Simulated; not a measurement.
# Band-structure calculation of ZnCdS₂

ZnCdS₂ (Pmm2, 4 atoms in the cell), computed with DFT, r2SCAN, plane waves, PAW, no spin polarisation.

The structure was built on a prototype by a generator; it need not be a known phase. The geometry comes from this level: r2SCAN (a point of a series of strains). It belongs to a series of runs on one base structure; here: uniaxial_x strain +3.6%. Figures and captions count atoms from 1; the log counts them from 0 in places.

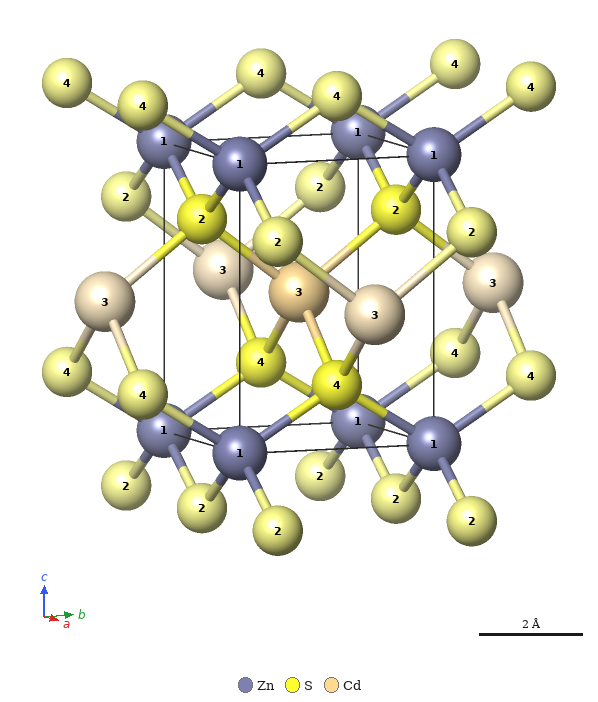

**Figure 1.** The structure (ball-and-stick view of the cell of the calculation, set on other vectors, seen slightly off an axis; neighbours outside the cell are drawn fainter; atoms are numbered from 1 in the order of the input). Near neighbours in the crystal (not all of them lie inside the picture): Zn has 4 S at 2.37 to 2.40 Å; S has 2 Cd at 2.55 to 2.56 Å and 2 Zn at 2.37 to 2.40 Å; Cd has 4 S at 2.55 to 2.56 Å.

Input
```yaml
crystal:
  lattice:
    - [4.0994046397, 0.0, 0.0]
    - [0.0, 3.9573362677, 0.0]
    - [0.0, 0.0, 5.7001262006]
  atoms:
    - { symbol: Zn, position: [0.0, 0.0, -0.0023085056] }
    - { symbol: S, position: [0.0, 0.5, 0.2273023639] }
    - { symbol: Cd, position: [0.5, 0.5, 0.4962918853] }
    - { symbol: S, position: [0.5, 0.0, 0.7787142564] }
kpoints:
  mp_grid: { grid: [6, 6, 4] }
  band_path:
    path:
      - [0.0, 0.0, 0.0]
      - [0.0, 0.5, 0.0]
      - [0.5, 0.5, 0.0]
      - [0.0, 0.0, 0.5]
      - [0.0, 0.5, 0.5]
      - [0.5, 0.5, 0.5]
    npoints: 1
hamiltonian:
  xc: r2scan
scf:
  occupations: { method: fixed }
  n_extra_bands: 5
output:
  forces: true
  stress: true
  eigenvalues: true
  write_density: true
  write_potential: true
  elf: true
  volumetric_format: npy
```

Machine: 4 threads of Arm Neoverse V1, 24 GiB of memory available, shared host.

Launch command:
```bash
dft run input.yaml --threads 4 --pin off --max-ram 3686MiB --backend cpu --events-out ev --progress --plain --runs-dir out
```

What the program printed
```
scf.n_extra_bands = 5 over 22 filled bands (N_el = 44.0): the run solves 27 bands
Engine: dft, aarch64-unknown-linux-gnu
Pseudopotentials: kind: paw
Pseudopotential: Zn, paw, valence charge 12, recommended cutoff 500 eV (meta_gga), Zn.paw
Pseudopotential: S, paw, valence charge 6, recommended cutoff 500 eV (meta_gga), S.paw
Pseudopotential: Cd, paw, valence charge 20, recommended cutoff 500 eV (meta_gga), Cd.paw
Functional definition: r2SCAN
  parameter k0 = 0.174
  parameter k1 = 0.065
  parameter a1 = 4.9479
  exchange = r2scan_x(k0 = k0, k1 = k1, a1 = a1)
  correlation = r2scan_c
Crystal: 4 atoms, lattice volume = 92.472 Å³
Basis set: ecut = 500 eV, 2381 PW (Γ), exchange–correlation on 120×120×180 points (64 copies of the dense FFT grid, shifted against one another)
Bands: 27, of which v1, the nominal top of the filled ones, is band 22 counted from 1 (21 counted from 0)
Symmetry: 4 space group operations
Space group: Pmm2 (ITA 25), of the structure as read, at distance tolerance 4.5e-5 Å
k-points: 48 of 144 (time reversal used)
Non-local potential: Zn, projectors of the file, l = 0: 2, l = 1: 2, l = 2: 3, l = 3: 1
Non-local potential: S, projectors of the file, l = 0: 2, l = 1: 2, l = 2: 2
Non-local potential: Cd, projectors of the file, l = 0: 3, l = 1: 2, l = 2: 2, l = 3: 1
PAW form: soft (Blöchl's): semilocal exchange-correlation on the pseudo side does not see the compensation charge
PAW frozen core: Zn, regenerated for the run's functional (the file was generated under x = pbe(κ = 0.804, μ = 0.2195149727645171), c = pbe(β = 0.06672455060314922))
PAW frozen core: S, regenerated for the run's functional (the file was generated under x = pbe(κ = 0.804, μ = 0.2195149727645171), c = pbe(β = 0.06672455060314922))
PAW frozen core: Cd, regenerated for the run's functional (the file was generated under x = pbe(κ = 0.804, μ = 0.2195149727645171), c = pbe(β = 0.06672455060314922))
PAW one-centre angular grid: Zn, 590 points (default); XC on 261 of its mesh's 2673 points in the sphere
PAW one-centre angular grid: S, 302 points (default); XC on 160 Gauss nodes
PAW one-centre angular grid: Cd, 590 points (default); XC on 160 Gauss nodes
Initial density: superposition of atomic densities (neutral atoms: chi_scale 0, normalization atom), corrected by the library's trained network
Initial wavefunctions: pseudopotential atomic-orbital guess
Functional: x = r2scan, c = r2scan; τ floored in thin density (d = 2e-4 eV/Å³)
SCF iter   1: F=—  HF=-13408.942629 eV  |F-HF|=—  |Δ(HF+E_count)|=         —  Δρ=1.12e-2  dr2=5.73e-2  dr2_τ=2.11e-2  ethr=1.77e-3  ⟨swp⟩=4.9  Hψ=4728  notcnv=0  defer=134
preconditioner: auto → Resta (q_TF=auto, 2.411 Å⁻¹)  ε∞=4.9  [insulator: Δε(μ)=1.726 eV  Ē_g=11.731 eV  n_scr=20 (ndim 8)  ℏωp=23.2 eV  f_vac=0.088  ε∞_Penn≈4.9]
SCF iter   2: F=—  HF=-13408.949783 eV  |F-HF|=—  |Δ(HF+E_count)|=   7.15e-3  Δρ=2.95e-3  dr2=4.19e-3  dr2_τ=7.09e-4  ethr=1.30e-4  ⟨swp⟩=2.1  Hψ=2309  notcnv=0  defer=142
SCF iter   3: F=—  HF=-13408.948762 eV  |F-HF|=—  |Δ(HF+E_count)|=   1.02e-3  Δρ=2.73e-3  dr2=3.31e-3  dr2_τ=1.85e-4  ethr=9.53e-6  ⟨swp⟩=2.0  Hψ=1928  notcnv=0  defer=144
SCF iter   4: F=—  HF=-13408.948961 eV  |F-HF|=—  |Δ(HF+E_count)|=   1.99e-4  Δρ=1.09e-3  dr2=6.11e-4  dr2_τ=3.23e-5  ethr=7.52e-6  ⟨swp⟩=2.0  Hψ=1344  notcnv=0  defer=144
SCF iter   5: F=—  HF=-13408.949037 eV  |F-HF|=—  |Δ(HF+E_count)|=   7.63e-5  Δρ=2.51e-4  dr2=4.33e-5  dr2_τ=3.22e-6  ethr=1.39e-6  ⟨swp⟩=2.4  Hψ=2329  notcnv=0  defer=117
SCF iter   6: F=—  HF=-13408.949037 eV  |F-HF|=—  |Δ(HF+E_count)|=   7.95e-8  Δρ=6.18e-5  dr2=3.42e-6  dr2_τ=6.64e-8  ethr=9.83e-8  ⟨swp⟩=2.3  Hψ=2098  notcnv=0  defer=48
SCF iter   7: F=—  HF=-13408.949038 eV  |F-HF|=—  |Δ(HF+E_count)|=   6.06e-7  Δρ=1.41e-5  dr2=2.13e-7  dr2_τ=6.34e-9  ethr=7.77e-9  ⟨swp⟩=2.0  Hψ=2000  notcnv=0  defer=48
SCF iter   8: F=-13408.949038 eV  HF=-13408.949038 eV  |F-HF|=1.06e-8  |Δ(HF+E_count)|=   7.99e-8  Δρ=3.91e-6  dr2=1.33e-8  dr2_τ=5.88e-10  ethr=2.27e-10  ⟨swp⟩=13.1  Hψ=10216  notcnv=0
SCF 1 converged in 8 iterations: F = -13408.949038 eV  dr2 = 1.33e-8
  greatest PAW one-centre occupation: 1.002 electrons in one spin orbital (limit 2), on the Cd atom at site 2 (counted from 0), in its partial waves of l = 1
```

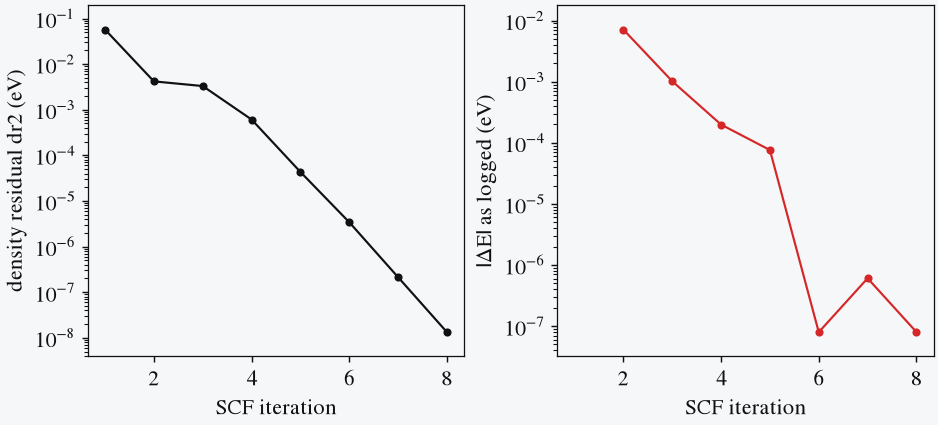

**Figure 2.** Convergence of the self-consistent field: density residual dr2 and size of the energy change against the SCF iteration. The residual falls at every step.

```
NSCF: frozen V_eff on 6 k-points
SCF converged after 8 iterations
Free energy (F): -13408.949038 eV
Harris-Foulkes:  -13408.949038 eV  (|F-HF|=1.06e-8)
Internal energy: -13408.949038 eV  (E = F + TS)
E sigma→0 (E₀):  -13408.949038 eV
Fermi energy:    5.742889 eV
--- Per-component energies (eV) ---
  E_band       = -555.484106
  E_kinetic    = 847.373376
  E_local      = -6180.796280  (includes V_loc(G=0)·N_el)
  E_nonlocal   = 710.447793
  E_hartree    = 2754.826051
  E_xc         = -474.526037
  E_vxc        = -486.739998  (∫ρ·V_xc dr)
  E_paw        = -7176.759733  (= ΣΔE_a)
  E_vpaw       = -984.416355  (= ΣTr[D̂ρ^β])
  E_aug_tail   = -0.000042  (compensation charges beyond the density's cutoff)
  E_vtau       = 28.995505  (kinetic-family band-sum trace: ∫τ·v_τ [+ j·A + Jᵃ·Aᵃ] dr)
  E_ewald      = -3888.547244
  E_core_change = -0.966923  (= ΣΔE_core)
  E_smearing   = -0.000000  (= −TS)
  E_closure    = 0.000000  (closes the sum)
  Σ components = -13408.949038   (vs F -13408.949038, Δ=0.00e0)
--- Forces (eV/Å), atoms counted from 1 ---
  atom   1  Zn    -0.00000000    -0.00000000    -0.00030472
  atom   2  S      0.00000000     0.00000000    -0.00200497
  atom   3  Cd    -0.00000000    -0.00000000     0.00107402
  atom   4  S      0.00000000     0.00000000     0.00124637
  max |Σ_I F_I| component: 1.07e-5 eV/Å
--- Stress (GPa, compression-positive) ---
       -3.633048       0.000000       0.000000
        0.000000      -1.153386      -0.000000
        0.000000      -0.000000      -1.936824
  P = ⅓ Tr σ = -2.2411 GPa (-22.411 kbar)
--- Band table (eV; the first three rows and the last of 48) ---
  k-point 0: bands = ["-98.4162", "-58.5882", "-58.5857", "-58.5616", "-7.3473", "-6.4768", "-2.1181", "-2.1022", "-1.9752", "-1.9331", "-1.7805", "-0.5029", "-0.4730", "-0.3832", "-0.2030", "-0.1484", "1.5420", "3.4799", "3.7870", "5.5502", "5.5902", "5.7429", "7.4898", "9.4891", "10.2629", "12.4710", "12.6992"]
  k-point 1: bands = ["-98.4162", "-58.5882", "-58.5857", "-58.5616", "-7.2515", "-6.5833", "-2.1191", "-2.1032", "-2.0599", "-1.9150", "-1.7801", "-0.5169", "-0.4905", "-0.4414", "-0.2660", "-0.1489", "2.0937", "3.7217", "4.0085", "4.6058", "5.2451", "5.4403", "8.5725", "9.7320", "10.3803", "12.0045", "13.0085"]
  k-point 2: bands = ["-98.4162", "-58.5882", "-58.5857", "-58.5616", "-7.1058", "-6.7403", "-2.1297", "-2.1201", "-2.1042", "-1.9087", "-1.7797", "-0.5306", "-0.5076", "-0.5020", "-0.2887", "-0.1493", "3.2405", "3.2788", "4.1533", "4.3874", "4.7185", "4.9853", "9.7736", "9.9628", "10.7255", "10.9216", "14.0328"]
  k-point 47: bands = ["-98.4162", "-58.5889", "-58.5860", "-58.5615", "-6.5396", "-6.4849", "-1.9991", "-1.9004", "-1.8115", "-1.7020", "-1.6985", "-0.3831", "-0.3514", "-0.2081", "-0.0493", "-0.0438", "1.0400", "2.1576", "3.2078", "3.2809", "3.3384", "3.3899", "11.4945", "11.5332", "11.5829", "11.9668", "13.5674"]
```

File bands.tsv
```
# k_distance	band_0	band_1	band_2	band_3	band_4	band_5	band_6	band_7	band_8	band_9	band_10	band_11	band_12	band_13	band_14	band_15	band_16	band_17	band_18	band_19	band_20	band_21	band_22	band_23	band_24	band_25	band_26
# fermi_ev = 5.742889
# lock_threshold_ev = 1e-6
# [0, 0, 0] at k_distance = 0.000000
# [0, 0.5, 0] at k_distance = 0.793865
# [0.5, 0.5, 0] at k_distance = 1.560219
# [0, 0, 0.5] at k_distance = 2.793621
# [0, 0.5, 0.5] at k_distance = 3.587486
# [0.5, 0.5, 0.5] at k_distance = 4.353840
# levels_relative_to = fermi_ev
# free_energy_ev = -13408.949038
# largest_residual_norms_ev = 2.411e-3 2.300e-3 2.162e-3 2.498e-3 7.217e-4 6.245e-4 3.976e-4 3.562e-4 3.219e-4 4.101e-4 3.816e-4 4.351e-4 6.830e-4 6.585e-4 5.460e-4 8.600e-4 1.346e-3 1.053e-3 6.378e-4 1.568e-3 5.823e-4 1.774e-3 1.509e-3 1.388e-3 1.040e-3 1.164e-3 1.681e-3
0.000000	-104.159135	-64.331135	-64.328588	-64.304491	-13.090159	-12.219651	-7.861038	-7.845127	-7.718090	-7.675978	-7.523434	-6.245746	-6.215879	-6.126049	-5.945904	-5.891289	-4.200877	-2.262947	-1.955870	-0.192738	-0.152722	0.000000	1.746945	3.746223	4.520051	6.728117	6.956338
0.793865	-104.159104	-64.331777	-64.328549	-64.304437	-12.452762	-12.425120	-7.827300	-7.798215	-7.617517	-7.616519	-7.452674	-6.214441	-6.174364	-5.980489	-5.964615	-5.920973	-3.944652	-3.394142	-2.410165	-1.975456	-1.233291	-0.797114	4.341342	4.849634	6.179105	6.394547	7.361905
1.560219	-104.159102	-64.331759	-64.328922	-64.304409	-12.281014	-12.224748	-7.776671	-7.635714	-7.593448	-7.471037	-7.463676	-6.135227	-6.120326	-5.947600	-5.856534	-5.856371	-4.693711	-3.820277	-2.123765	-2.057626	-1.973995	-1.864878	3.732831	3.811430	4.250759	4.819550	9.930521
2.793621	-104.159119	-64.331135	-64.328584	-64.304488	-12.848678	-12.483194	-7.872598	-7.862998	-7.847088	-7.651587	-7.522603	-6.273506	-6.250448	-6.244870	-6.031628	-5.892232	-2.502371	-2.464119	-1.589589	-1.355489	-1.024390	-0.757545	4.030665	4.219869	4.982636	5.178667	8.289930
3.587486	-104.159119	-64.331780	-64.328553	-64.304439	-12.452192	-12.409576	-7.838398	-7.760705	-7.621628	-7.493849	-7.462572	-6.206202	-6.054286	-5.951300	-5.918672	-5.863385	-4.860440	-4.506056	-1.228535	-0.878475	-0.800431	-0.748979	3.161572	3.391006	6.812967	7.147377	7.299349
4.353840	-104.159102	-64.331759	-64.328923	-64.304408	-12.282510	-12.227743	-7.742000	-7.643240	-7.554389	-7.444913	-7.441390	-6.125966	-6.094264	-5.951010	-5.792213	-5.786656	-4.702905	-3.585265	-2.535132	-2.462028	-2.404483	-2.353010	5.751655	5.790280	5.840029	6.223907	7.824544
```

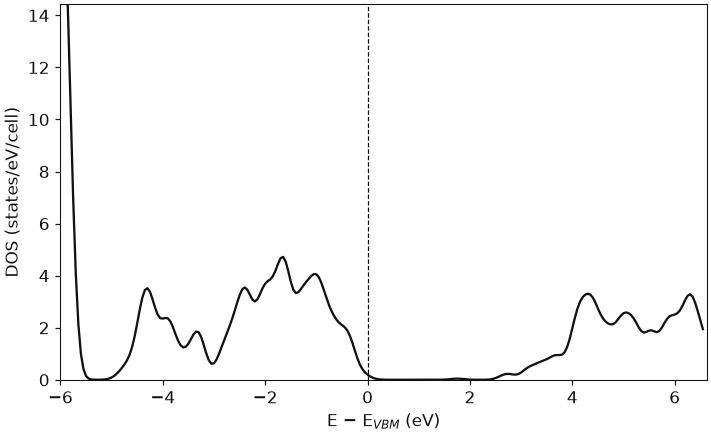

**Figure 3.** Density of states (the curve is built from the levels of the k mesh with Gaussians 0.3 eV wide, which also blur the band edges), with energies from the valence-band top. There is a gap of 1.75 eV on the k-point mesh. Small ripples come from the finite k-point mesh.

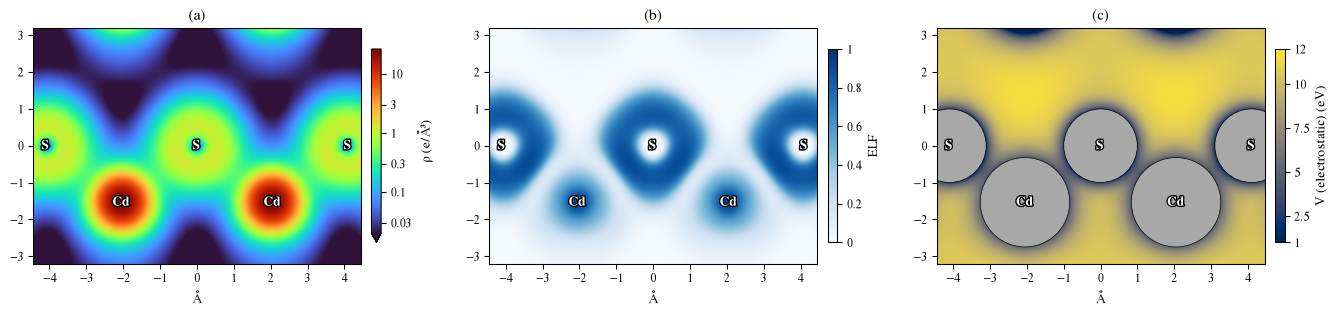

**Figure 4.** (a) valence charge density (pseudo); (b) ELF; (c) electrostatic potential energy of an electron on the (100) plane of the conventional cell. Grey discs, where drawn, cover atomic cores. Atoms in the plane: S and Cd. Cd–S (2.56 Å): the density is about 0.4 e/Å³ at the midpoint; the ELF is about 0.35 at the midpoint. Away from the nuclei the density in this plane falls to 0.01 e/Å³ at its lowest. The strong features right at Cd lie inside the PAW spheres (semicore, d or f shells) and say nothing about bonding. Outside the cores the potential energy rises away from the atoms and is highest about 2.3 Å from the nearest atoms; outside the discs it spans about 10 eV, and its zero is arbitrary. In a PAW calculation such maps are meaningful between the atoms, not at the nuclei.

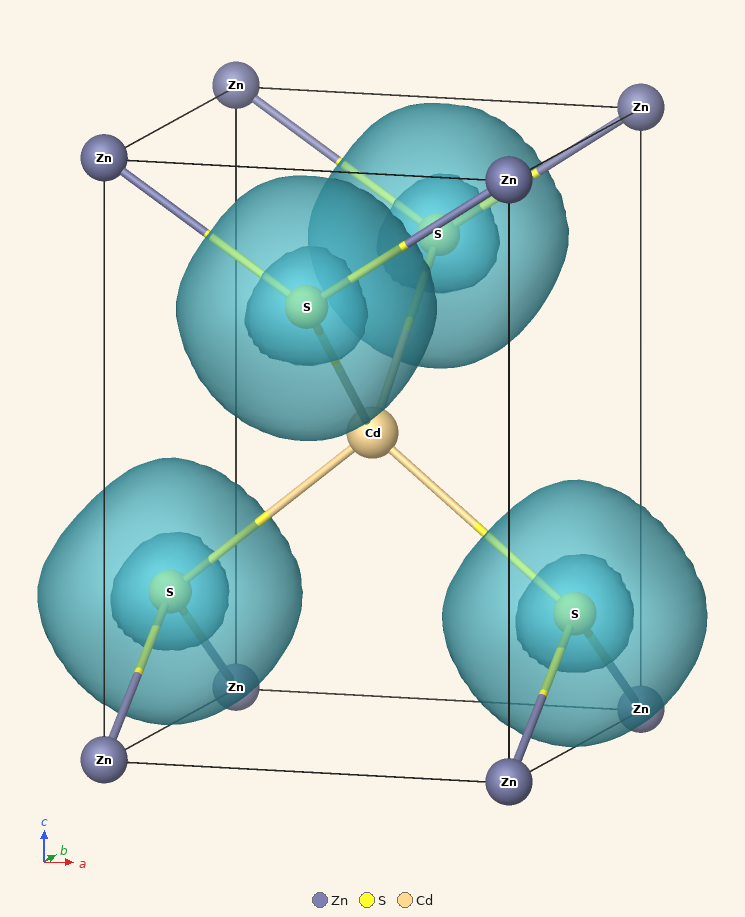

**Figure 5.** Isosurface of the electron localisation function at 0.7 (cyan), seen slightly off an axis. Only the valence region is drawn (cores and ρ < 0.01 e/Å³ removed). Sticks mark near contacts. The outline is the cell set on symmetry axes. Along the contacts the grid gives the following. Zn–S (2.37 Å): the ELF is about 0.55 at the midpoint. Cd–S (2.55 Å): the ELF is about 0.35 at the midpoint.

Results in brief

```json
{"quantity": "outcome", "value": "converged"}
{"quantity": "space group (tolerance 0.01 Å)", "value": "Pmm2 (25)"}
{"quantity": "electrons treated", "value": "44"}
{"quantity": "free energy", "value": "−13408.9490 eV"}
{"quantity": "Fermi energy", "value": "5.743 eV"}
{"quantity": "gap on the k-point mesh", "value": "1.75 eV"}
{"quantity": "pressure", "value": "−2.24 GPa"}
{"quantity": "largest force (length of the vector)", "value": "0.002 eV/Å"}
{"quantity": "wall time", "value": "9.6 s (CPU time 37 s)"}
{"quantity": "peak memory", "value": "0.57 GiB"}
```
